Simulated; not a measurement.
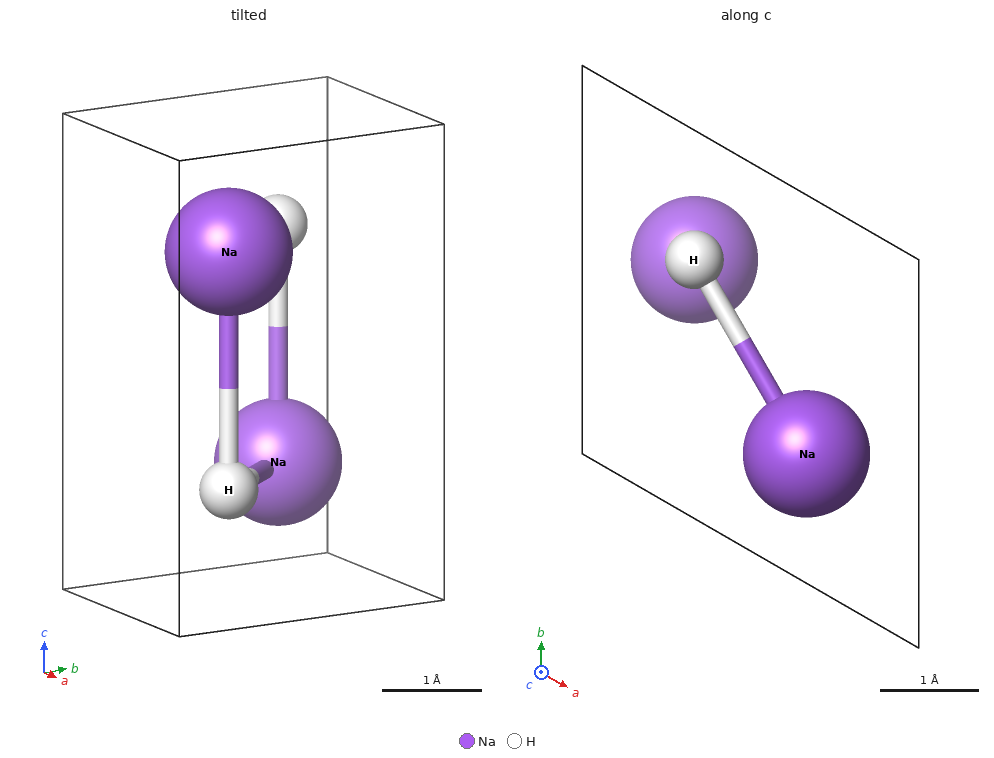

An orthographic ball-and-stick view of the structure, slightly off an axis and along the c axis. The parallelepiped is the simulation cell.

Input file:
```yaml
crystal:
  lattice:
    - [3.9728265287, 0.0, 0.0]
    - [-1.9864132644, 3.4405686987, 0.0]
    - [0.0, 0.0, 4.8778371139]
  atoms:
    - { symbol: Na, position: [0.3333333333, 0.6666666667, 0.25] }
    - { symbol: Na, position: [0.6666666667, 0.3333333333, 0.75] }
    - { symbol: H, position: [0.3333333333, 0.6666666667, 0.75] }
    - { symbol: H, position: [0.6666666667, 0.3333333333, 0.25] }
basis:
  ecutwfc: 500
kpoints:
  mp_grid: { grid: [6, 6, 6] }
  band_path:
    path:
      - [[0.0, 0.0, 0.0], [0.5, 0.0, 0.0], [0.33333333, 0.33333333, 0.0], [0.0, 0.0, 0.0], [0.0, 0.0, 0.5], [0.5, 0.0, 0.5], [0.33333333, 0.33333333, 0.5], [0.0, 0.0, 0.5]]
      - [[0.5, 0.0, 0.5], [0.5, 0.0, 0.0]]
      - [[0.33333333, 0.33333333, 0.5], [0.33333333, 0.33333333, 0.0]]
    npoints: 14
hamiltonian:
  xc: r2scan
scf:
  occupations: { method: gaussian, width: 0.02 }
  n_extra_bands: 10
output:
  forces: true
  stress: true
  eigenvalues: true
  populations: true
  dos: { projected: true, de: 0.02, nscf_kmesh: { grid: [9, 9, 9] } }
  bader: true
  write_density: true
  write_potential: true
  elf: true
  volumetric_format: npy
```
Run as:
```sh
dft run input.yaml --threads 1 --pin off --max-ram 3072MiB --backend cpu --events-out ev --progress --plain --runs-dir out
```

Electronic-structure method: DFT r2SCAN, scalar-relativistic, plane waves, PAW. Parameters: a kinetic-energy cutoff of 500 eV, the zone sampled with 6×6×6 points, Gaussian smearing of 0.02 eV, no spin polarisation.

### What is the electronic character?

An insulator at this level, with a gap of 3.68 eV, indirect; the smallest direct gap is 4.42 eV.

### Under what pressure is the structure?

The computed pressure is -0.4 GPa (stretched: it would shrink).

The initial geometry was a structure type filled with these elements by a generator (whether the compound takes this form wasn't checked). Earlier steps of the study may have refined or changed the cell and positions. An electronic-structure calculation with the program was run on it.

Time and hardware: the r2SCAN single point behind this (4 atoms in its input) took 41 s of wall time on one thread of Intel Xeon 6975P-C (Granite Rapids), with a peak memory of 0.5 GiB. The host was shared, and the program was a development build.
